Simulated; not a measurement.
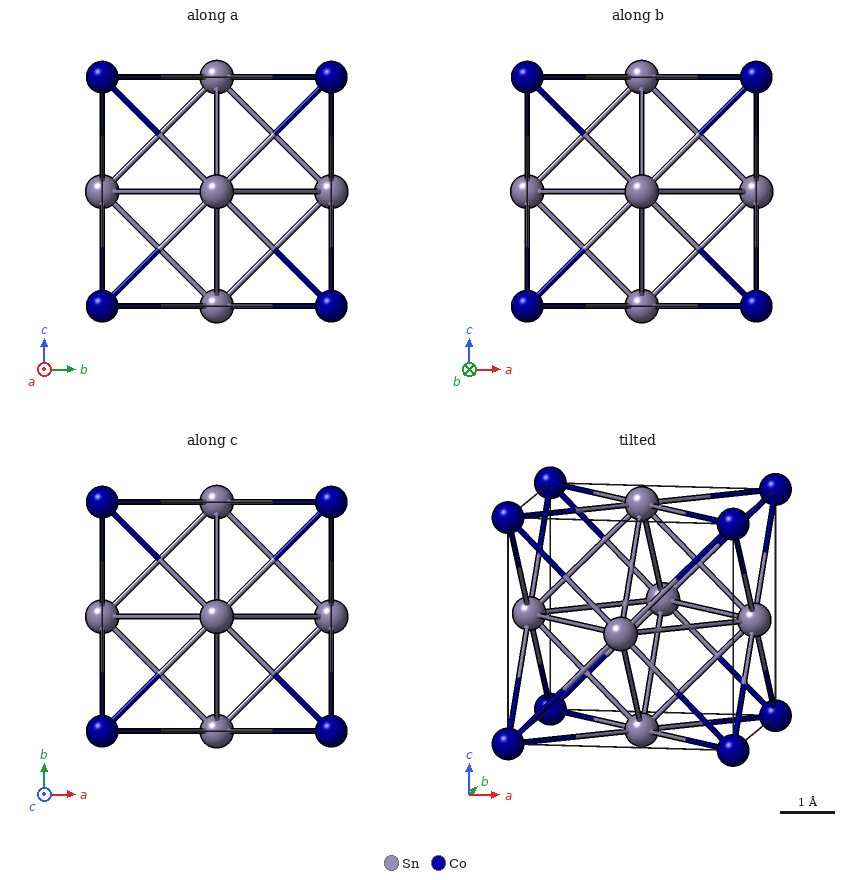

A ball-and-stick rendering, viewed along the a axis, along the b axis, along the c axis and slightly off an axis. Lines trace the edges of the conventional unit cell.

Lattice parameters: a = 4.2771 Å, b = 4.2771 Å, c = 4.2771 Å, α = 90.000°, β = 90.000°, γ = 90.000°.

### Convert the drawing into a CIF in P1 with every atom of the cell.

```cif
data_structure
_symmetry_space_group_name_H-M 'P 1'
_symmetry_Int_Tables_number 1
_cell_length_a 4.2771
_cell_length_b 4.2771
_cell_length_c 4.2771
_cell_angle_alpha 90.000
_cell_angle_beta 90.000
_cell_angle_gamma 90.000
_cell_volume 78.24
loop_
_atom_site_label
_atom_site_type_symbol
_atom_site_fract_x
_atom_site_fract_y
_atom_site_fract_z
_atom_site_occupancy
Sn1 Sn 0.0000 0.5000 0.5000 1
Sn2 Sn 0.5000 0.0000 0.5000 1
Sn3 Sn 0.5000 0.5000 0.0000 1
Co1 Co 0.0000 0.0000 0.0000 1
```

Provenance: a structure type filled with these elements by a generator (whether the compound takes this form wasn't checked). Earlier steps of the study may have refined or changed the cell and positions. An electronic-structure calculation with the program was run on it.

At this level of theory the cell isn't at rest (compressed, at 7 GPa), so its distances can differ from those at equilibrium, the more so the softer the solid.

Run time: the PBEsol single point behind this (8 atoms in its input) took 1.7 min of wall time on one thread of Intel Xeon Platinum 8375C (Ice Lake), with a peak memory of 1 GiB. Command: `dft run input.yaml --threads 1 --pin off --max-ram 2560MiB --backend cpu --events-out ev --progress --plain --runs-dir out`. The host was shared with other jobs. The program was a development build.
